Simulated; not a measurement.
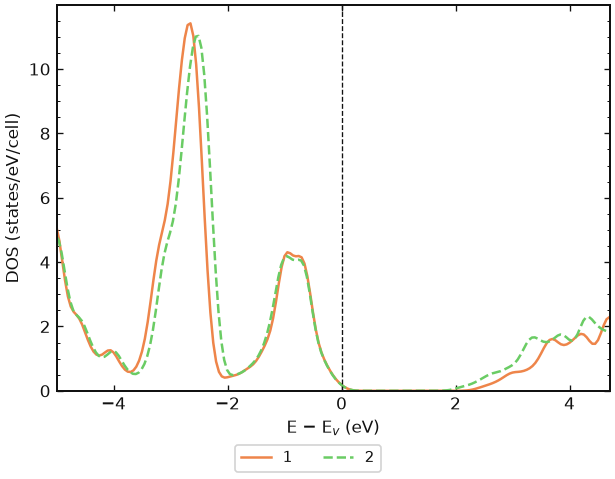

Total densities of states of TlF, space group P6_3/mmc (No. 194), 4 atoms in the cell, NiAs type, uniaxial (z) strain −1.7%, by two methods on the same cell. The curves are built from the levels of the k mesh with Gaussians 0.3 eV wide, which also blur the band edges. Each is counted from its own valence-band top.

Question: Which curve is which? The methods: r2SCAN, PBE.

Answer: 1 is r2SCAN; 2 is PBE. r2SCAN gives a gap of 2.35 eV and PBE gives a gap of 1.97 eV.

Settings. r2SCAN: DFT, r2SCAN, plane waves, PAW, no spin polarisation, 12×12×4 k mesh, 500 eV cutoff. PBE: DFT, PBE, plane waves, PAW, no spin polarisation, 12×12×4 k mesh, 420 eV cutoff, Fermi-Dirac smearing of 0.02 eV.

Spin-orbit coupling is left out, which matters for Tl.

Wall-clock times with 4 atoms in the input: PBE single point, 1.7 s; r2SCAN single point, 4.3 s. They ran on 4 threads (processor not recorded). Each time covers all that its run computed. The program was a development build.
